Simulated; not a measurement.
**MnSb: density, localisation and related maps**

Input file:

```
crystal:
  lattice:
    - [0.0, 3.141083543, 3.141083543]
    - [3.141083543, 0.0, 3.141083543]
    - [3.141083543, 3.141083543, 0.0]
  atoms:
    - { symbol: Mn, position: [0.0, 0.0, 0.0], spin: 4.56 }
    - { symbol: Sb, position: [0.25, 0.25, 0.25] }
basis:
  ecutwfc: 500
  ecutrho_ratio: 4
kpoints:
  mp_grid: { grid: [10, 10, 10] }
hamiltonian:
  xc: r2scan
scf:
  occupations: { method: gaussian, width: 0.05 }
output:
  forces: true
  stress: true
  eigenvalues: true
  populations: true
  write_density: true
  write_potential: true
  elf: true
  volumetric_format: npy
magnetization:
  spin_polarized: true
```

Launched as:

```sh
dft run input.yaml --threads 2 --pin off --max-ram 2662MiB --backend cpu --events-out ev --progress --plain --runs-dir out
```

Below, planes, directions and counts refer to the conventional cell (a = 6.28 Å, b = 6.28 Å, c = 6.28 Å, α = 90.00°, β = 90.00°, γ = 90.00°).

Space group F-43m; started from the zincblende prototype, which need not be the ambient phase; changed on purpose from its base cell (volume × 1.040); spin-polarised.

The calculation used DFT r2SCAN, scalar-relativistic, plane waves, PAW.

The density is the valence pseudo-density of a PAW calculation; it isn't the true density close to the nuclei.

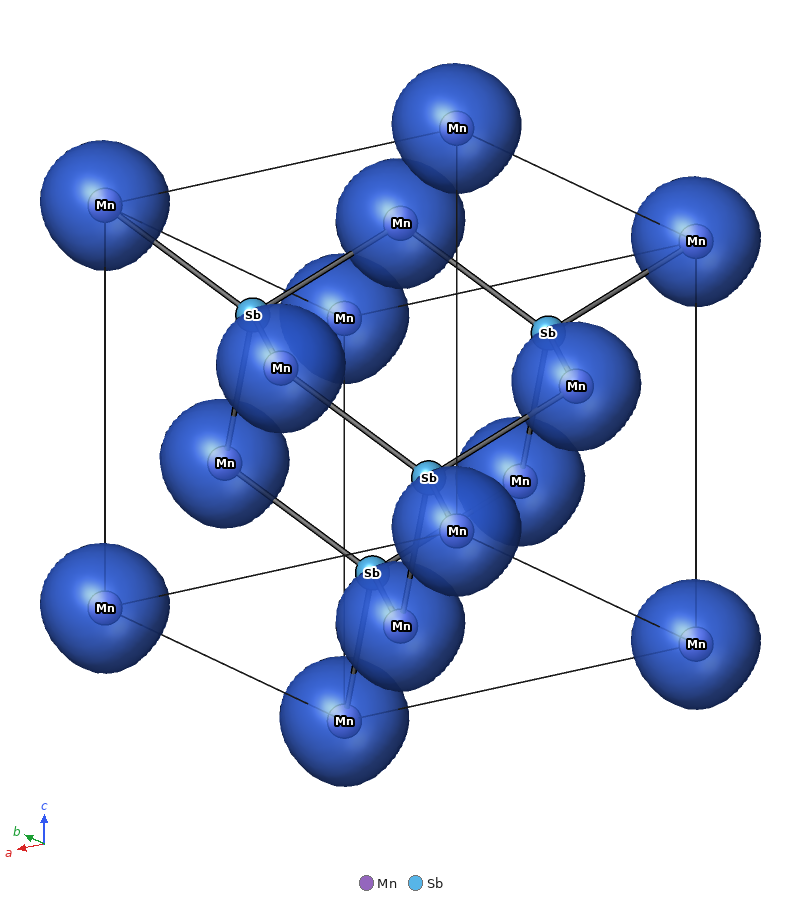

Figure 1. Isosurface of the spin density at +0.2 e/Å³ (blue), seen at an oblique angle. Sticks mark near contacts.

Question: Where is the spin, and how is it ordered?

Answer: The spin density sits on Mn: +4.2 μB (×4) in one cell of 8 atoms, with smaller moments on other sites: Sb (up to −0.26 μB): parallel moments, as they must be, since the calculation's own cell holds one magnetic site. The cell of the calculation (2 atoms) carries 4.0 μB of net spin moment.

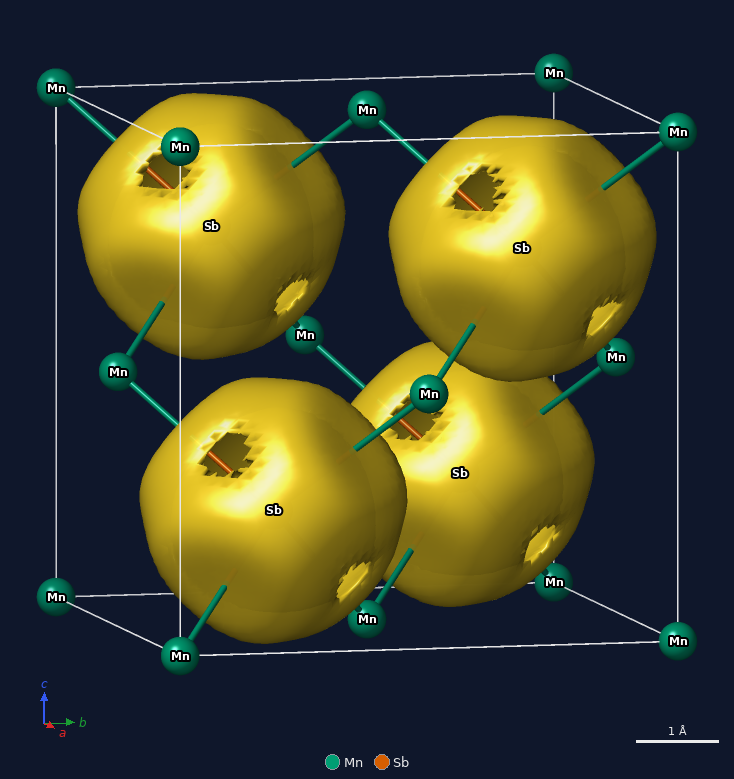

Figure 2. Isosurface of the ELF at 0.55 (yellow), seen slightly off an axis. Only the valence region is drawn (cores and ρ < 0.01 e/Å³ removed). Sticks mark near contacts.

Question: What do the ELF domains correspond to?

Answer: At this value the surface marks out four regions wrapped around Sb (the valence shell of each), counted in one cell of 8 atoms. Any copies at cell faces, edges or corners count once.


Mn–Sb (2.72 Å): the ELF is about 0.65 at the midpoint.

Question: Does the calculation make it a metal, or give it a gap?

Answer: It has no gap at the Fermi level at this level of theory.

Timing: the r2SCAN single point behind this (2 atoms in its input) took 23 s on 2 threads of Arm Neoverse V2, with a peak memory of 0.66 GiB. The host was shared, so the time is rough. The program was a development build.
